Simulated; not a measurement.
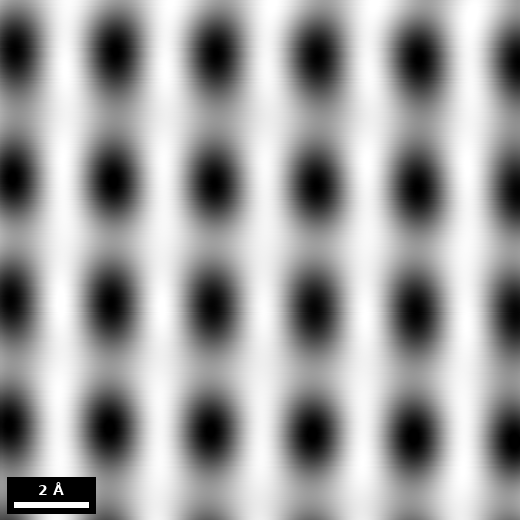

Phase-contrast TEM-like image of Tl (P6/mmm, No. 191) along [210]. Simulated in the weak-phase-object approximation with neutral-atom potentials: 300 kV, Cs = 1.20 mm, defocus −583 Å (negative is underfocus), defocus spread 30 Å, aperture 0.49 1/Å. A slight drift was added. Structure: coordinates from a relaxation with DFT, PBEsol, plane waves (420 eV) with PAW, scalar-relativistic; the starting structure was generated, so it need not be a known form of this composition.

What point resolution do these settings give, and which lattice spacings pass?

Answer. About 2.0 Å (0.66 |Cs|^(1/4) λ^(3/4) with λ = 0.0197 Å). The spacings that carry visible contrast are {001} at 3.36 Å, {110} at 2.72 Å, {111} at 2.12 Å. Columns 1.68 Å apart are closer than that and merge.

Do the atom columns appear dark or bright, and why?

Answer. Dark. With positive Cs and underfocus sin χ is negative over the pass band, so the strongest columns (Tl) come out darker than the background.

Cost: the PBEsol relaxation behind this (3 atoms in its input) took 7 s of wall time on 2 threads of Arm Neoverse V2. The host was shared with other jobs. The program was a development build.
